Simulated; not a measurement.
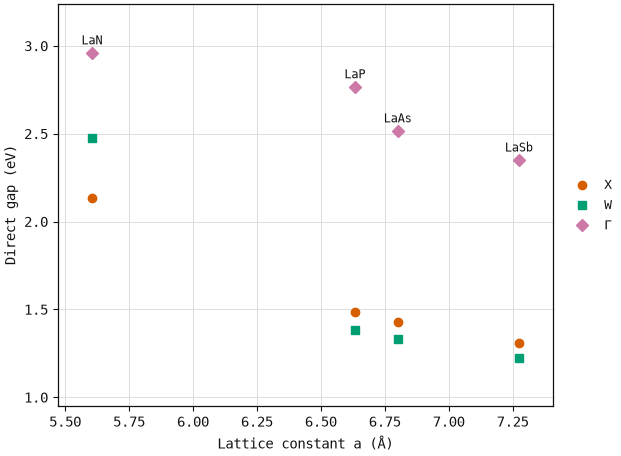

Direct gap at each named k point, for four zincblende crystals against the lattice constant, each in a cell relaxed with r2SCAN. All by the program with LDA, without spin-orbit coupling, no moments; potentials: built-in PAW set.

> How does the value at Γ change from N to Sb?

LaN 2.96, LaP 2.77, LaAs 2.52 and LaSb 2.35 eV: it falls at each step to the heavier element.

| compound | a (Å) | k mesh | X (eV) | W (eV) | Γ (eV) | smallest gap found (eV) |
| --- | --- | --- | --- | --- | --- | --- |
| LaN | 5.605 | 8×8×8 | 2.13 | 2.48 | 2.96 | 1.00 |
| LaP | 6.633 | 6×6×6 | 1.48 | 1.38 | 2.77 | 1.38 |
| LaAs | 6.800 | 6×6×6 | 1.43 | 1.33 | 2.52 | 1.33 |
| LaSb | 7.274 | 6×6×6 | 1.31 | 1.23 | 2.35 | 1.23 |

The PAW data sets were made with another functional. Semilocal functionals put the empty 4f levels of La too low. LDA, GGA and most meta-GGA functionals understate gaps. Spin-orbit coupling is left out, which matters for La, Sb and As. The usual form of LaN is rocksalt. The usual form of LaP is rocksalt. The usual form of LaAs is rocksalt. The usual form of LaSb is rocksalt. In LaN the smallest gap is indirect or lies off these points.

Run times: 4 timed runs behind this (LDA single point; inputs of 2 atoms) took 1.5 to 2.2 s of wall time each, on 2 threads of Arm Neoverse V1 or Arm Neoverse V2 (where recorded). Some hosts were shared with other jobs. The program was a development build.
